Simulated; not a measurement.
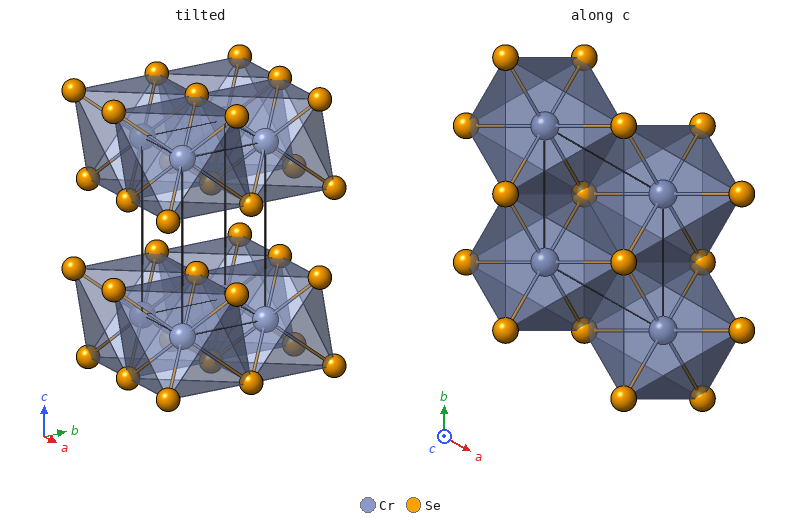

Shown here is a polyhedral view of the crystal, taken slightly off an axis and along the c axis. Atoms at the boundary of the conventional unit cell (the box) are drawn once for each face, edge or corner they touch. Some atoms of the next cells are drawn as well. Cell: a = 3.52 Å, b = 3.52 Å, c = 5.08 Å, α = 90.00°, β = 90.00°, γ = 120.00°.

About the cell: it is a generated cell, made by putting these elements into a known structure type (the compound may or may not exist in this form), and it is unrelaxed. The program was used for an electronic-structure calculation on it.

Q: Caption:

A: The stoichiometry is CrSe$_{2}$. Its lattice is primitive hexagonal, its space group P-3m1 (No. 164). Among the common structure types it is cadmium iodide (CdI₂, 1T) type. Counting shared atoms by their share gives 1 Cr, 2 Se, or 3 atoms. The polyhedra are CrSe6 octahedra; they share edges. The coordination shell of Cr holds six Se in an octahedral arrangement at about 2.5 Å. Se is linked to three Cr in a trigonal pyramidal arrangement at about 2.5 Å.

The numbers come from an electronic-structure code, DFT, PAW plane waves, PBE, using a cutoff energy of 420 eV, k-points about 0.36 Å⁻¹ apart, Fermi-Dirac smearing of 0.1 eV, collinear spins.

Q: Which atoms carry magnetic moments in this run, and how do they order?

A: The state reached is ferromagnetic. Sizes: Cr 2.4 μB; net moment 4.5 μB in the run's cell of 6 atoms.

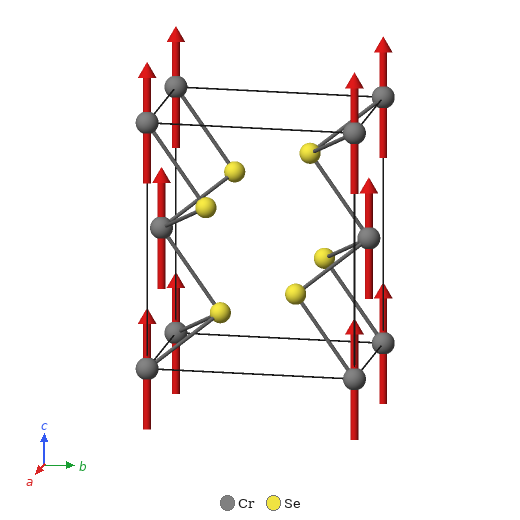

Site moments above 0.25 μB as arrows, small induced ones on non-metal atoms left out (red along the largest or up, blue against, purple across). The run's cell of 6 atoms is drawn in a reduced setting, so axes and origin can differ from the first picture.

Q: Does it come out as a metal, or with a gap?

A: No gap: in this calculation bands cross the Fermi level.

Q: What charge does Bader's analysis assign to each element?

A: Cr +1.07 e; Se -0.53 e.

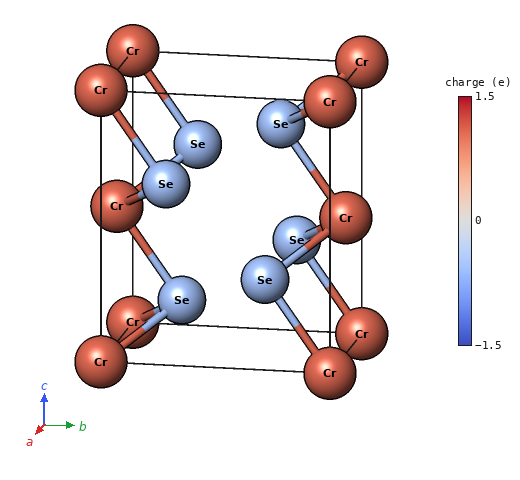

The atoms coloured by those charges. The run's cell of 6 atoms is drawn in a reduced setting, so axes and origin can differ from the first picture.

Q: Is the structure in equilibrium?

A: No. The largest force is 0.96 eV/Å, on Se. The pressure is 4.5 GPa, so the cell would expand. The stress isn't hydrostatic: its largest component is 8.7 GPa in size.

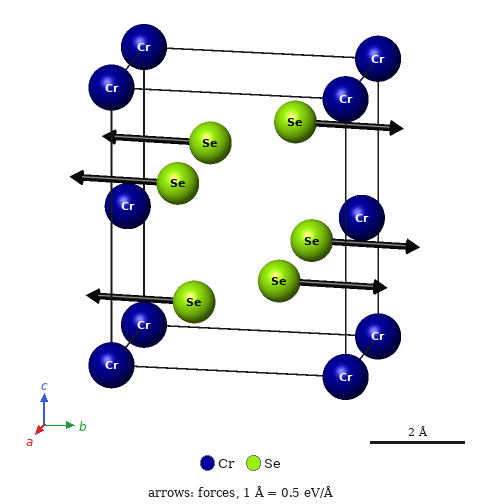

The forces as arrows. The run's cell of 6 atoms is drawn in a reduced setting, so axes and origin can differ from the first picture.

Run time: the run behind this (6 atoms in its input) took 59 s of wall time on one thread (processor not recorded). The program was a development build.
